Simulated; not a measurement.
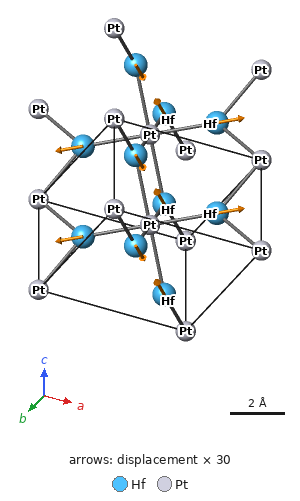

This is a relaxation of a crystal of Hf₂Pt (built on the rutile_136 type). The starting structure is drawn; orange arrows show the displacements (the part carried along by the change of the cell is left out), 30 times their true length.

A ball-and-stick model of the cell of the calculation, repeated 1 × 1 × 2 with one cell outlined, seen from a free direction.

Case: rutile type (P4_2/mnm, No. 136).

Computed with DFT PBE, scalar-relativistic, plane waves, PAW. (plane-wave cutoff 420 eV; k-point mesh 6 × 6 × 10; occupations gaussian; smearing width 0.1 eV; no spin polarisation; cell and atoms relaxed; force threshold 0.01 eV/Å; at most 80 steps)

Question: Atoms of which element are displaced furthest, and by how much?

Answer: Hafnium: up to 0.037 Å, against 0.000 Å for platinum.

Question: Describe the change and its energy.

Answer: The energy falls by 14.1 meV per cell of the calculation in 4 accepted moves (6 points after the start). The largest force component goes from 0.0035 to under 0.0001 eV/Å. Pressure: 0.09 GPa at the start and 0.00 GPa at the end. The line search rejected the trial step at point 3 of the run, counted from 0. At 1 point the geometry stayed and the basis and grid were re-selected for the new cell (energy shift of 0.1 meV per cell of the calculation at most each time). The largest moves relative to the cell, 0.037 Å, are those of Hf atoms. Pt stays in place. The volume changes by −0.1 %, with a = b 6.139 → 6.015 Å (−2.0 %), c 4.011 → 4.176 Å (+4.1 %). Near-neighbour distances that change, for instance: Hf–Hf 3.465 → 3.321 Å, Hf–Pt 2.650 → 2.668 Å, Hf–Pt 2.609 → 2.592 Å. Among the angles between lasting bonds that change: Pt–Hf–Pt 98.4° → 103.0°, Hf–Pt–Hf 81.6° → 77.0°, Hf–Pt–Hf 98.4° → 103.0°. The space group stays P4_2/mnm (No. 136).

Time and hardware: the PBE cell relaxation behind this (6 atoms in its input) took 6.2 min of wall time on one thread of Intel Xeon Platinum 8375C (Ice Lake), with a peak memory of 0.86 GiB. The command was `dft run input.yaml --threads 1 --pin off --max-ram 2560MiB --backend cpu --events-out ev --progress --plain --runs-dir out`. The host was shared, so the time is rough. The program was a development build.
